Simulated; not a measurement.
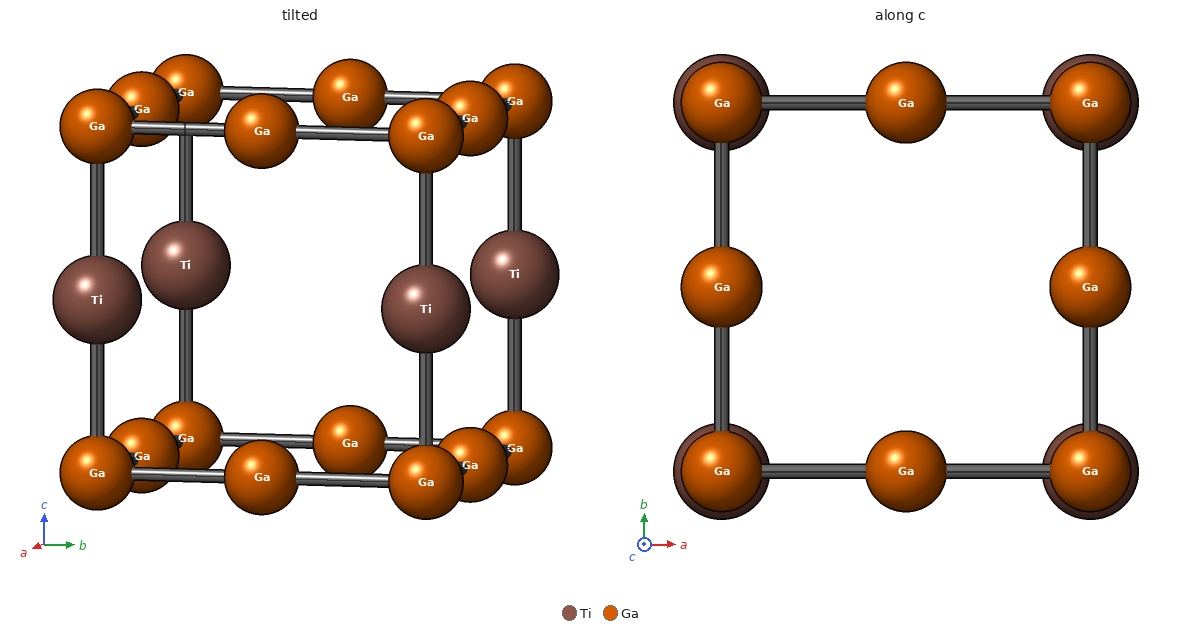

Structure drawing (ball-and-stick), viewed slightly off an axis and along the c axis. Thin lines show the conventional unit cell, with boundary atoms drawn in all their periodic places. Cell: a = 4.82 Å, b = 4.82 Å, c = 4.93 Å, α = 90.00°, β = 90.00°, γ = 90.00°.

The cell started as a random cell made by a generator, so it need not be a real form of the compound. Earlier steps of the study, as a rule a relaxation of our own, may have changed the cell and positions, so they can lie some per cent off the listed ones. It went into a calculation with the program.

Caption:

Answer. Formula: TiGa3. It is primitive tetragonal, space group P4/mmm (No. 123). Content of the cell: 1 Ti, 3 Ga (Z = 1). Ti bonds to two Ga in a linear arrangement at about 2.5 Å. Ga takes two kinds of site: 2f with two Ga in a linear arrangement at about 2.4 Å; 1a with four Ga and two Ti in an octahedral arrangement (about 2.4 Å to Ga, 2.5 Å to Ti). The bonds build a three-dimensional framework.

Theory: DFT PBE, scalar-relativistic, plane waves, PAW. Numerical settings: an energy cutoff of 420 eV, 10×10×10 k-mesh, Gaussian smearing of 0.1 eV, no spin polarisation.

What is the electronic character?

Answer. No gap: in this calculation bands cross the Fermi level.

State the Bader charges by element.

Answer. Ti +1.02 e; Ga -0.73 to -0.14 e.

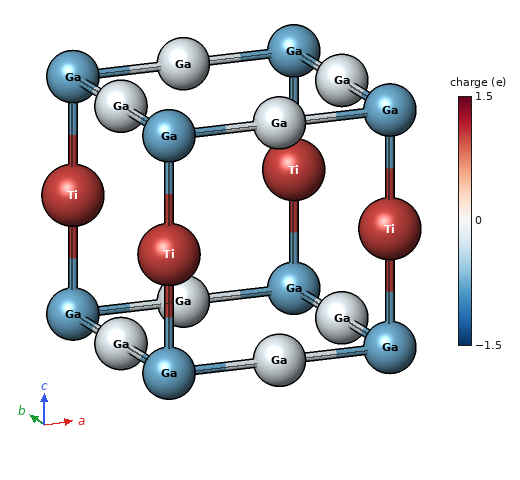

The atoms coloured by those charges. The run's cell of 4 atoms is drawn.

Does this geometry sit at a stationary point of the energy?

Answer. Yes. All forces vanish to within 0.01 eV/Å. The pressure is 0.0 GPa, close to zero.

Run time: the PBE single point behind this (4 atoms in its input) took 3.9 min on one thread of Intel Xeon at 2.5 GHz (Skylake/Cascade Lake), with a peak memory of 0.8 GiB. The command was `dft run input.yaml --threads 1 --pin off --max-ram 2560MiB --backend cpu --events-out ev --progress --plain --runs-dir out`. The host was shared with other jobs. The program was a development build.
